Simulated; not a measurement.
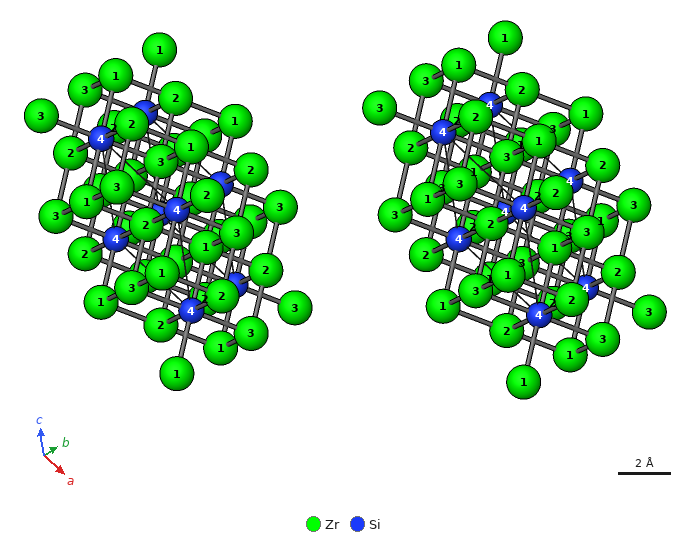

Two geometries of a crystal of Zr$_{3}$Si (a generated structure, set up in Im-3m) (coarse preliminary run), drawn at one scale. One is the start of a relaxation, the other its converged end. A ball-and-stick model of the cell of the calculation, seen slightly off an axis.

Method: DFT PBE, scalar-relativistic, plane waves, PAW. (plane-wave cutoff 420 eV; k-point mesh 4 × 4 × 4; occupations gaussian; smearing width 0.1 eV; no spin polarisation; cell and atoms relaxed; force threshold 0.04 eV/Å; at most 70 steps)

Which geometry has the lower energy?

Answer. The right one is the relaxed one. The energy falls by 229 meV per atom in 3 accepted moves (4 points after the start). All forces vanish by symmetry, so only the cell relaxes. Pressure: 22.96 GPa at the start and 0.01 GPa at the end. At 1 point the geometry stayed and the basis and grid were re-selected for the new cell (energy shift of 0.9 meV per atom at most each time). No atom moves by more than 0.005 Å relative to the cell. Cell: a = b = c 4.581 → 4.870 Å (+6.3 %). Volume +20.1 %. Some distances before and after: Zr1–Zr2 2.645 → 2.812 Å, Zr1–Si4 2.645 → 2.812 Å. The space group stays Im-3m (No. 229).

Time and hardware: the PBE cell relaxation behind this (4 atoms in its input) took 11 s of wall time on one thread of AMD EPYC (Zen 3), with a peak memory of 0.37 GiB. Launch command: `dft run input.yaml --threads 1 --pin off --max-ram 2560MiB --backend cpu --events-out ev --progress --plain --runs-dir out`. The host was shared, and the program was a development build.
